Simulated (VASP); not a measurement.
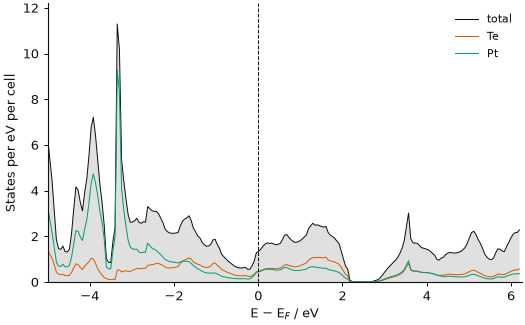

Write a caption that states what the plot shows.

Density of states of CdI2-type PtTe₂, space group P-3m1, 3 atoms in the cell (a = 4.087 Å, c = 5.368 Å (hexagonal axes)). Level of theory: PBE, VASP PAW PBE potentials, release 64 (Te, Pt), no spin polarisation, no spin-orbit coupling, 10×10×6 k mesh in the self-consistent step, 520 eV cutoff, Gaussian smearing of 0.1 eV; code VASP 6.6.1. Energies are counted from the Fermi level. The partial curves are projected inside the PAW spheres; the rest of the total lies in parts that aren't drawn and between the spheres.

It is a metal. The density of states is about 1.3 per eV and cell at the Fermi level (mean within 0.1 eV) and changes fast nearby: within 0.3 eV it runs from 0.56 to 1.7 per eV and cell. By projected weight, the states within 0.3 eV of the Fermi level are Te (53 %) and Pt (47 %). The tallest peak in the window is at −3.3 eV; by projected weight it is Pt almost alone (inside the spheres).

The density of states was taken on a 15×15×9 mesh with the tetrahedron method. Spin-orbit coupling is left out, which matters for Pt and Te.

Run time: the VASP run behind this (3 atoms in its input) took 78 s of wall time on 8 MPI ranks of Intel Xeon Platinum 8375C (Ice Lake). Launch command: `mpirun -np 8 vasp_std > vasp.out`. The host was shared with other jobs, which can slow a run.
